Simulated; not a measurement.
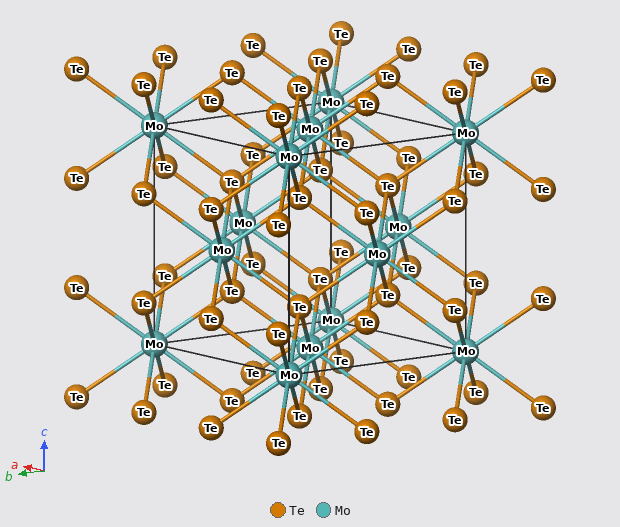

System Te2Mo (space group Fm-3m, No. 225); source of the atomic positions: the end point of a relaxation with DFT PBE, scalar-relativistic, plane waves, PAW; the starting structure was generated, so it need not be a known form of this composition.

Bonds are taken as Mo–Te below 3.3 Å; no other contact counts. The graph is simplified in the usual way: terminal and isolated atoms are pruned, two-connected atoms become edges.

Q: What kind of net remains, and which atoms are its nodes?

A: A binodal (4,8)-connected, three-periodic net: Te is a 4-connected node; Mo is an 8-connected node, in the ratio 2:1.

Q: Which named net is it?

A: It is the flu net, known from fluorite.

Q: Is the net interpenetrated?

A: It is a single net, without interpenetration.

Q: Give the first ten terms of the coordination sequence (nodes one, two, three … edges away).

A: Te: 4, 22, 24, 82, 64, 182, 124, 322, 204, 502; Mo: 8, 12, 48, 42, 128, 92, 248, 162, 408, 252.

Q: How many nodes does the smallest cycle have?

A: Four.

The simplified net, drawn on the atoms' positions. Nodes are coloured by element. Short stubs are edges that leave the cut-out.

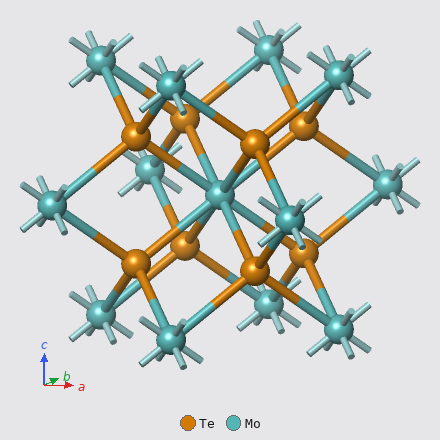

Time and hardware: the PBE cell relaxation behind this (3 atoms in its input) took 57 s on one thread of Intel Xeon 6975P-C (Granite Rapids), with a peak memory of 0.57 GiB. Launch command: `dft run input.yaml --threads 1 --pin off --max-ram 2048MiB --backend cpu --events-out ev --progress --plain --runs-dir out`. The host was shared with other jobs. The program was a development build.
